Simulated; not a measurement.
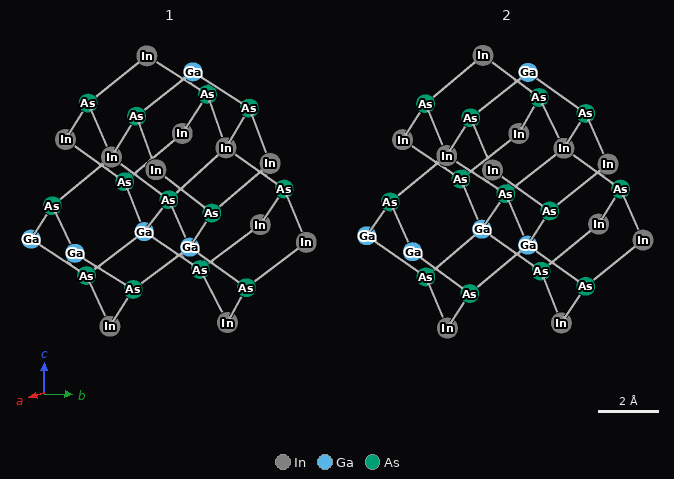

Two geometries of solid In20Ga12As32 (a generated structure, set up in P1), drawn at one scale. One is the start of a relaxation, the other its converged end. A ball-and-stick model of the atoms within 5.0 Å of the atom that moves most (axes of the cell of the calculation), seen slightly off an axis.

Level of theory: DFT, PBEsol, PAW, plane waves. Settings: plane-wave cutoff 420 eV; k-point mesh 1 × 1 × 1; mesh shifted by (0.25, 0.25, 0.25); no spin polarisation; cell relaxed at fixed shape; force threshold 0.03 eV/Å; at most 80 steps.

Which geometry has the lower energy?

Answer. Structure 1 is the relaxed one. The energy falls by 46.2 meV per atom in 4 geometry steps. Largest force component: 1.7 eV/Å at the start, 0.012 eV/Å at the end. The pressure goes from 0.86 to 0.00 GPa. The atom that moves furthest is an As atom (0.21 Å roughly along [−1 0 −3]). By element the largest moves are As 0.21 Å, Ga 0.12 Å, In 0.11 Å. The cell stays as it was. Near-neighbour distances that change, for instance: As–Ga 2.645 → 2.457 Å, As–Ga 2.608 → 2.462 Å, As–Ga 2.615 → 2.477 Å, As–Ga 2.583 → 2.463 Å. Among the angles between lasting bonds that change: In–As–In 112.2° → 104.0°, As–In–As 107.8° → 113.9°, As–In–As 110.8° → 115.7°. The space group stays P1 (No. 1). The run took 5.4 s on 1 × NVIDIA GB200 with 8 threads of Arm Neoverse-V2, peak memory 2.1 GiB.
